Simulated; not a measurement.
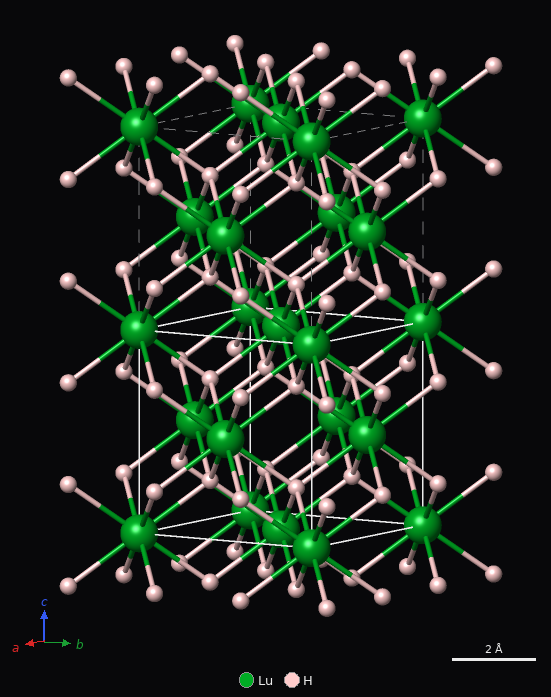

Shown here is a ball-and-stick view of the crystal, taken from a general direction. Shown are 1×1×2 repeats of the conventional unit cell, one of them outlined in solid lines. Some atoms of the next cells are drawn as well.

The cell is given by a = 4.96 Å, b = 4.96 Å, c = 4.96 Å, α = 90.00°, β = 90.00°, γ = 90.00°.

The bonds drawn are H–Lu up to 2.71 Å (cut-off distances).

The composition is LuH$_{2}$.

Q: What are the crystal system and the lattice centring?

A: Face-centred cubic.

Q: What does the coordination shell of Lu look like?

A: Eight H in a cubic arrangement at about 2.1 Å.

Q: What kind of network do the bonds form?

A: The bonds build a three-dimensional framework.

The structure comes from a structure type known for this compound. Earlier steps of the study may have refined or changed the cell and positions. A calculation with the program used it as input.

Run time: the PBE single point with spin-orbit coupling behind this (3 atoms in its input) took 2.1 s on 4 threads of Arm Neoverse V1, with a peak memory of 0.46 GiB. The host was shared, and the program was a development build.
